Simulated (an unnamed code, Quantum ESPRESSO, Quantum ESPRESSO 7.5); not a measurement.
**Cu chain with one N atom in line: ballistic transmission**

Wanted: the transmission near the Fermi level and the conductance of this junction: Cu chain with one N atom in line.

Calculated with Quantum ESPRESSO 7.5; plane-wave DFT, PBE, GBRV ultrasoft pseudopotentials (cross-check by the unnamed code with PAW datasets).

**1. The structure**

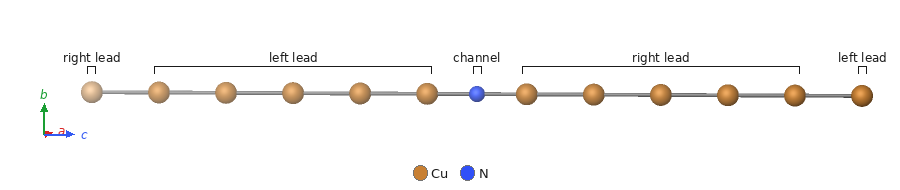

The starting structure, seen from the side, with the c axis across the page (copper orange, nitrogen blue). Some periodic images of atoms are drawn too.

The cell holds 11 atoms: 10 Cu and 1 N. Its edges and angles: a = 7.500 Å, b = 7.500 Å, c = 24.115 Å, α = 90.0°, β = 90.0°, γ = 90.0°. Regions: left lead, 5 atoms (5 Cu); channel, 1 atom (1 N); right lead, 5 atoms (5 Cu). Vacuum lies along a and b. The structure is stacked along c, and the current runs across the ab planes.

This run has no spin polarisation although its electron count is odd. A spin-polarised state was not tried and may lie lower.

**2. Self-consistent run**

One periodic cell holds a stretch of lead, the junction and more lead; the atoms stay as built.

Contents of scf.in:

```
&control
  prefix = 'scf'
  outdir = './out'
  pseudo_dir = './pseudo'
  calculation = 'scf'
  tprnfor = .true.
/
&system
  ibrav = 0
  nat = 11
  ntyp = 2
  ecutwfc = 34
  ecutrho = 170
  occupations = 'smearing'
  smearing = 'mv'
  degauss = 0.01
/
&electrons
  conv_thr = 1e-07
  mixing_beta = 0.25
  electron_maxstep = 120
  mixing_mode = 'local-TF'
/
ATOMIC_SPECIES
  Cu  63.5460  cu_pbe_v1.2.uspp.F.UPF
  N   14.0070  n_pbe_v1.2.uspp.F.UPF
CELL_PARAMETERS angstrom
  7.50000000000000 0.00000000000000 0.00000000000000
  0.00000000000000 7.50000000000000 0.00000000000000
  0.00000000000000 0.00000000000000 24.11480000000000
ATOMIC_POSITIONS crystal
  Cu  0.500000000000 0.500000000000 0.000000000000
  Cu  0.500000000000 0.500000000000 0.095377112810
  Cu  0.500000000000 0.500000000000 0.190754225621
  Cu  0.500000000000 0.500000000000 0.286131338431
  Cu  0.500000000000 0.500000000000 0.381508451242
  N   0.500000000000 0.500000000000 0.452311443595
  Cu  0.500000000000 0.500000000000 0.523114435948
  Cu  0.500000000000 0.500000000000 0.618491548758
  Cu  0.500000000000 0.500000000000 0.713868661569
  Cu  0.500000000000 0.500000000000 0.809245774379
  Cu  0.500000000000 0.500000000000 0.904622887190
K_POINTS automatic
  1 1 3 0 0 0
```

Command:

```bash
$ OMP_NUM_THREADS=1 mpirun -n 2 pw.x -nk 1 -in scf.in > scf.out
```

Log:

```text
Program PWSCF v.7.5 starts
[citation notice left out]

     Parallel version (MPI & OpenMP), running on       2 processor cores
     Number of MPI processes:                 2
     Threads/MPI process:                     1

     MPI processes distributed on     1 nodes
[...]
Current dimensions of program PWSCF are:
     Max number of different atomic species (ntypx) = 10
     Max number of k-points (npk) =  40000
     Max angular momentum in pseudopotentials (lmaxx) =  4
     Message from routine setup:
     using ibrav=0 with symmetry is DISCOURAGED, use correct ibrav instead

     R & G space division:  proc/nbgrp/npool/nimage =       2
     Subspace diagonalization in iterative solution of the eigenvalue problem:
     a serial algorithm will be used

     Parallelization info
     --------------------
     sticks:   dense  smooth     PW     G-vecs:    dense   smooth      PW
     Min        1354    1088    276               171388   122572   15674
     Max        1355    1089    277               171405   122581   15683
     Sum        2709    2177    553               342793   245153   31357

     Using Slab Decomposition

     bravais-lattice index     =            0
     lattice parameter (alat)  =      14.1729  a.u.
     unit-cell volume          =    9153.8289 (a.u.)^3
     number of atoms/cell      =           11
     number of atomic types    =            2
     number of electrons       =       195.00
     number of Kohn-Sham states=          118
     kinetic-energy cutoff     =      34.0000  Ry
     charge density cutoff     =     170.0000  Ry
     scf convergence threshold =      1.0E-07
     mixing beta               =       0.2500
     number of iterations used =            8  local-TF  mixing
     Exchange-correlation= SLA  PW   PBE  PBE
                           (   1   4   3   4   0   0   0)

     celldm(1)=  14.172946  celldm(2)=   0.000000  celldm(3)=   0.000000
     celldm(4)=   0.000000  celldm(5)=   0.000000  celldm(6)=   0.000000

     crystal axes: (cart. coord. in units of alat)
               a(1) = (   1.000000   0.000000   0.000000 )
               a(2) = (   0.000000   1.000000   0.000000 )
               a(3) = (   0.000000   0.000000   3.215307 )

     reciprocal axes: (cart. coord. in units 2 pi/alat)
               b(1) = (  1.000000  0.000000  0.000000 )
               b(2) = (  0.000000  1.000000  0.000000 )
               b(3) = (  0.000000  0.000000  0.311012 )

     PseudoPot. # 1 for Cu read from file:
     ./pseudo/cu_pbe_v1.2.uspp.F.UPF
     Pseudo is Ultrasoft + core correction, Zval = 19.0
     Generated by new atomic code, or converted to UPF format
     Using radial grid of  867 points,  6 beta functions with:
                l(1) =   0
                l(2) =   0
                l(3) =   1
                l(4) =   1
                l(5) =   2
                l(6) =   2
     Q(r) pseudized with  8 coefficients,  rinner =    1.150   1.150   1.150
                                                       1.150   1.150

     PseudoPot. # 2 for N  read from file:
     ./pseudo/n_pbe_v1.2.uspp.F.UPF
     Pseudo is Ultrasoft + core correction, Zval =  5.0
     Generated by new atomic code, or converted to UPF format
     Using radial grid of  729 points,  4 beta functions with:
                l(1) =   0
                l(2) =   0
                l(3) =   1
                l(4) =   1
     Q(r) pseudized with  8 coefficients,  rinner =    0.900   0.900   0.900

     atomic species   valence    mass     pseudopotential
     Cu               19.00    63.54600     Cu( 1.00)
     N                 5.00    14.00700     N ( 1.00)

      8 Sym. Ops. (no inversion) found

   Cartesian axes

     site n.     atom                  positions (alat units)
         1        Cu     tau(   1) = (   0.5000000   0.5000000   0.0000000  )
         2        Cu     tau(   2) = (   0.5000000   0.5000000   0.3066667  )
         3        Cu     tau(   3) = (   0.5000000   0.5000000   0.6133333  )
         4        Cu     tau(   4) = (   0.5000000   0.5000000   0.9200000  )
         5        Cu     tau(   5) = (   0.5000000   0.5000000   1.2266667  )
         6        N      tau(   6) = (   0.5000000   0.5000000   1.4543200  )
         7        Cu     tau(   7) = (   0.5000000   0.5000000   1.6819733  )
         8        Cu     tau(   8) = (   0.5000000   0.5000000   1.9886400  )
         9        Cu     tau(   9) = (   0.5000000   0.5000000   2.2953067  )
        10        Cu     tau(  10) = (   0.5000000   0.5000000   2.6019733  )
        11        Cu     tau(  11) = (   0.5000000   0.5000000   2.9086400  )

     number of k points=     2  Marzari-Vanderbilt smearing, width (Ry)=  0.0100
                       cart. coord. in units 2pi/alat
        k(    1) = (   0.0000000   0.0000000   0.0000000), wk =   0.6666667
        k(    2) = (   0.0000000   0.0000000   0.1036708), wk =   1.3333333

     Dense  grid:   342793 G-vectors     FFT dimensions: (  60,  60, 192)

     Smooth grid:   245153 G-vectors     FFT dimensions: (  54,  54, 180)

     Estimated max dynamical RAM per process >     789.73 MB

     Estimated total dynamical RAM >       1.54 GB

     Initial potential from superposition of free atoms

     starting charge     185.0000, renormalised to     195.0000

     negative rho (up, down):  1.978E-02 0.000E+00
     Starting wfcs are  134 randomized atomic wfcs

     total cpu time spent up to now is        4.3 secs

     per-process dynamical memory:   198.0 Mb

     Self-consistent Calculation

     iteration #  1     ecut=    34.00 Ry     beta= 0.25
     Davidson diagonalization with overlap
     ethr =  1.00E-02,  avg # of iterations =  8.0

     negative rho (up, down):  4.640E-01 0.000E+00

     total cpu time spent up to now is       21.7 secs

     total energy              =   -4041.23461770 Ry
     estimated scf accuracy    <     224.05679178 Ry

     iteration #  2     ecut=    34.00 Ry     beta= 0.25
[...]
negative rho (up, down):  4.562E-01 0.000E+00

[...]
total energy              =   -4055.74515419 Ry
     estimated scf accuracy    <       7.05169800 Ry

     iteration #  3     ecut=    34.00 Ry     beta= 0.25
[...]
negative rho (up, down):  4.151E-01 0.000E+00

[...]
total energy              =   -4056.21909701 Ry
     estimated scf accuracy    <       2.82834469 Ry

     iteration #  4     ecut=    34.00 Ry     beta= 0.25
[...]
negative rho (up, down):  3.546E-01 0.000E+00

[...]
iteration #  9     ecut=    34.00 Ry     beta= 0.25
[...]
negative rho (up, down):  9.586E-02 0.000E+00

[...]
total energy              =   -4056.22057847 Ry
     estimated scf accuracy    <       1.16661600 Ry

     iteration # 10     ecut=    34.00 Ry     beta= 0.25
[...]
negative rho (up, down):  1.061E-01 0.000E+00

[...]
total energy              =   -4056.25247955 Ry
     estimated scf accuracy    <       0.46273167 Ry

     iteration # 11     ecut=    34.00 Ry     beta= 0.25
[...]
negative rho (up, down):  8.680E-02 0.000E+00

[...]
total energy              =   -4056.24833361 Ry
     estimated scf accuracy    <       0.25414557 Ry

     iteration # 12     ecut=    34.00 Ry     beta= 0.25
[...]
negative rho (up, down):  4.346E-02 0.000E+00

[...]
total energy              =   -4056.24609490 Ry
     estimated scf accuracy    <       0.26728054 Ry

[... 33 further iterations ...]
     iteration # 46     ecut=    34.00 Ry     beta= 0.25
[...]
negative rho (up, down):  1.565E-06 0.000E+00

[...]
total energy              =   -4056.23452614 Ry
     estimated scf accuracy    <       0.00028204 Ry

     iteration # 47     ecut=    34.00 Ry     beta= 0.25
[...]
negative rho (up, down):  1.272E-06 0.000E+00

[...]
total energy              =   -4056.23452011 Ry
     estimated scf accuracy    <       0.00041588 Ry

     iteration # 48     ecut=    34.00 Ry     beta= 0.25
[...]
negative rho (up, down):  1.453E-06 0.000E+00

[...]
total energy              =   -4056.23452035 Ry
     estimated scf accuracy    <       0.00028703 Ry

     iteration # 49     ecut=    34.00 Ry     beta= 0.25
[...]
negative rho (up, down):  3.312E-06 0.000E+00

[...]
total energy              =   -4056.23451750 Ry
     estimated scf accuracy    <       0.00012221 Ry

     iteration # 50     ecut=    34.00 Ry     beta= 0.25
[...]
negative rho (up, down):  3.314E-06 0.000E+00

[...]
total energy              =   -4056.23451999 Ry
     estimated scf accuracy    <       0.00001744 Ry

     iteration # 51     ecut=    34.00 Ry     beta= 0.25
[...]
negative rho (up, down):  4.361E-06 0.000E+00

[...]
total energy              =   -4056.23452058 Ry
     estimated scf accuracy    <       0.00000051 Ry

     iteration # 52     ecut=    34.00 Ry     beta= 0.25
[...]
negative rho (up, down):  4.836E-06 0.000E+00

[...]
total energy              =   -4056.23452081 Ry
     estimated scf accuracy    <       0.00000021 Ry

     iteration # 53     ecut=    34.00 Ry     beta= 0.25
[...]
negative rho (up, down):  5.159E-06 0.000E+00

[...]
total energy              =   -4056.23452090 Ry
     estimated scf accuracy    <       0.00000016 Ry

     iteration # 54     ecut=    34.00 Ry     beta= 0.25
[...]
negative rho (up, down):  5.812E-06 0.000E+00

[...]
total energy              =   -4056.23452095 Ry
     estimated scf accuracy    <       0.00000017 Ry

     iteration # 55     ecut=    34.00 Ry     beta= 0.25
[...]
negative rho (up, down):  6.184E-06 0.000E+00

[...]
End of self-consistent calculation

          k = 0.0000 0.0000 0.0000 ( 30717 PWs)   bands (ev):

  -115.8575-115.8574-114.3506-114.3505-114.1313-114.1313-113.9415-113.9315
  -113.9054-113.9051 -73.5708 -73.5706 -73.0695 -73.0695 -73.0694 -73.0694
   -71.9873 -71.9873 -71.7199 -71.7196 -71.6513 -71.6513 -71.6513 -71.6513
   -71.5835 -71.5201 -71.4721 -71.4721 -71.4721 -71.4721 -71.4575 -71.4278
   -71.2848 -71.2848 -71.2761 -71.2761 -71.2492 -71.2492 -71.2490 -71.2490
   -16.9839  -9.0617  -7.0384  -7.0384  -6.6646  -6.3659  -6.2162  -6.0524
    -6.0524  -5.5607  -5.5344  -5.5334  -5.5188  -5.5180  -5.2960  -5.1086
    -5.1086  -5.0275  -5.0275  -4.8820  -4.8820  -4.6851  -4.6708  -4.5847
    -4.5847  -4.4313  -4.4184  -4.4184  -4.3746  -4.3746  -4.3744  -4.3732
    -4.2795  -4.2121  -4.2056  -4.2049  -4.1915  -4.1910  -4.1429  -4.1350
    -4.1345  -4.0859  -4.0859  -4.0260  -4.0247  -3.9157  -3.9143  -3.8547
    -3.8540  -3.8211  -3.8211  -3.7940  -3.7745  -3.6649  -3.5334  -3.5060
    -3.5060  -3.3912  -3.3912  -2.8269  -2.2603  -0.8863  -0.1549  -0.1549
    -0.0098   0.0326   0.0326   0.5701   0.5701   0.9916   0.9916   1.3099
     1.5335   1.5864   1.7945   1.7945   2.2003   2.3412

          k = 0.0000 0.0000 0.1037 ( 30624 PWs)   bands (ev):

  -115.8575-115.8574-114.3506-114.3505-114.1313-114.1312-113.9414-113.9314
  -113.9054-113.9051 -73.5707 -73.5705 -73.0694 -73.0694 -73.0693 -73.0693
   -71.9873 -71.9872 -71.7198 -71.7196 -71.6513 -71.6513 -71.6512 -71.6512
   -71.5835 -71.5200 -71.4721 -71.4721 -71.4720 -71.4720 -71.4574 -71.4277
   -71.2848 -71.2848 -71.2761 -71.2761 -71.2491 -71.2491 -71.2490 -71.2490
   -16.9838  -9.0612  -7.0379  -7.0379  -6.6238  -6.5000  -6.0517  -6.0517
    -6.0245  -5.7392  -5.5342  -5.5330  -5.5186  -5.5175  -5.2105  -5.0951
    -5.0951  -5.0552  -5.0552  -4.8494  -4.8494  -4.6856  -4.6514  -4.6331
    -4.6331  -4.4252  -4.3742  -4.3740  -4.3737  -4.3732  -4.3579  -4.3579
    -4.3491  -4.2054  -4.2045  -4.1912  -4.1903  -4.1473  -4.1350  -4.1344
    -4.1338  -4.1338  -4.1199  -4.0258  -4.0242  -3.9281  -3.9156  -3.9137
    -3.8551  -3.8537  -3.7843  -3.7843  -3.7724  -3.5338  -3.5323  -3.5323
    -3.4842  -3.3789  -3.3789  -3.0523  -2.0179  -1.0988  -0.1773  -0.1773
     0.0917   0.0917   0.1323   0.4754   0.4754   1.1087   1.1087   1.3141
     1.4335   1.6797   1.6797   1.7302   1.9789   2.5685

     the Fermi energy is    -3.4034 ev

!    total energy              =   -4056.23452090 Ry
     estimated scf accuracy    <       0.00000007 Ry
     smearing contrib. (-TS)   =      -0.00114496 Ry
     internal energy E=F+TS    =   -4056.23337594 Ry

     The total energy is F=E-TS. E is the sum of the following terms:
     one-electron contribution =   -6520.56802253 Ry
     hartree contribution      =    3250.78257699 Ry
     xc contribution           =    -391.99848707 Ry
     ewald contribution        =    -394.44944333 Ry

     convergence has been achieved in  55 iterations

     negative rho (up, down):  6.184E-06 0.000E+00

     Forces acting on atoms (cartesian axes, Ry/au):

     atom    1 type  1   force =     0.00000000    0.00000000   -0.00439582
     atom    2 type  1   force =     0.00000000    0.00000000    0.00503384
     atom    3 type  1   force =     0.00000000    0.00000000   -0.00510892
     atom    4 type  1   force =     0.00000000    0.00000000    0.00813858
     atom    5 type  1   force =     0.00000000    0.00000000   -0.01939914
     atom    6 type  2   force =     0.00000000    0.00000000    0.00003090
     atom    7 type  1   force =     0.00000000    0.00000000    0.01948176
     atom    8 type  1   force =     0.00000000    0.00000000   -0.00802559
     atom    9 type  1   force =     0.00000000    0.00000000    0.00514085
     atom   10 type  1   force =     0.00000000    0.00000000   -0.00499401
     atom   11 type  1   force =     0.00000000    0.00000000    0.00409755

     Total force =     0.032022     Total SCF correction =     0.001221

[...]
=------------------------------------------------------------------------------=
   JOB DONE.
=------------------------------------------------------------------------------=
```

Wall time 9.4 min (2 MPI ranks of Arm Neoverse V2, shared host); peak memory 1.5 GiB; 19 min of CPU time.

Read from the output:

- free energy: -55187.8821 eV
- Fermi energy: -3.403 eV

The program's own clock; routines nest. Time by routine:

```
     routine  wall time (s)  calls
       PWSCF          561.8      1
   electrons          555.2      1
     c_bands          375.9     55
     cegterg          370.1    110
       h_psi          225.8    342
        fftw          193.5  67822
    vloc_psi          168.7    342
    sum_band          92.01     55
     mix_rho          46.58     55
      calbec          41.49    460
        newd           34.7     56
        ffts          27.95   6753
h_psi:calbec          27.53    342
  add_vuspsi          27.48    342
```

The run needed 55 iterations to bring the estimated error under 1e-07 Ry; the largest force on any atom, held or free, is 0.50 eV/Å.

(Part 1 of 4 ends here.)

[Logs are printed without paths, hosts, clocks, repeated set-up lines and the standing remarks that a program may print on its own settings, such as how far it seeks lower states.]

[Hosts, paths, dates, database ids (printed as entryN), source tags and the programs' standing remarks are cut or masked in the printed files.]

[Maps of the electrostatic potential energy from the unnamed code leave out the sawtooth potential of an applied field or a dipole correction, so their vacuum need not be flat; planar profiles and work functions include it.]
